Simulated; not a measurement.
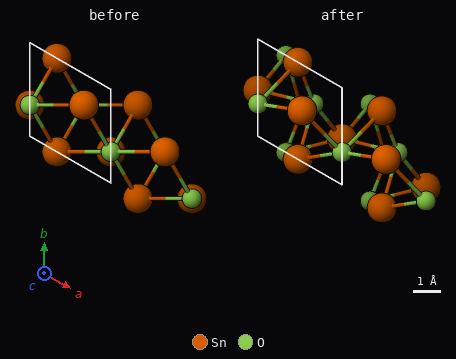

The structure of a crystal of SnO (built on the HgS-154 type type) before (left) and after (right) a relaxation, at one scale.

Style: ball-and-stick. Shown: the cell of the calculation, repeated 2 × 1 × 1 with one cell outlined, along the c axis.

All numbers below come from DFT, r2SCAN+rVV10, plane waves, PAW. Settings: plane-wave cutoff 500 eV; k-point mesh 12 × 12 × 4; occupations fermi dirac; smearing width 0.03 eV; no spin polarisation; cell and atoms relaxed; force threshold 0.01 eV/Å; at most 120 steps.

Question: What changed between the two?

Answer: The run was cut off at its time limit before the relaxation converged, so the last structure is only a point on the way. Over 12 accepted moves (14 points after the start) the energy falls by 30.1 meV per atom. Pressure: 1.16 GPa at the start and 1.04 GPa at the end. The line search rejected the trial steps at points 1, 10 of the run, counted from 0. The largest moves relative to the cell, 0.53 Å, are those of Sn atoms. O stays in place. The drawn cell changes as follows: a = b 3.561 → 3.696 Å (+3.8 %), c 8.729 → 8.563 Å (−1.9 %); the volume changes by +5.6 %. Some distances before and after: O–Sn 2.519 → 2.969 Å, O–Sn 2.519 → 2.219 Å, O–Sn 2.519 → 2.619 Å. Bond angles that change, for instance: O–Sn–O 90.0° → 106.9°, Sn–O–Sn 180.0° → 166.3°. The space group (tolerance 0.01 Å) goes from Fm-3m (No. 225) to P3_221 (No. 154).

Timing: the r2SCAN+rVV10 relaxation behind this (6 atoms in its input) was stopped at its time limit after 12 min of wall time on 2 threads of Intel Xeon at 2.5 GHz (Skylake/Cascade Lake), with a peak memory of 0.83 GiB. Command: `dft run input.yaml --threads 2 --pin off --max-ram 2211MiB --backend cpu --events-out ev --progress --plain --runs-dir out`. The host was shared, and the program was a development build.
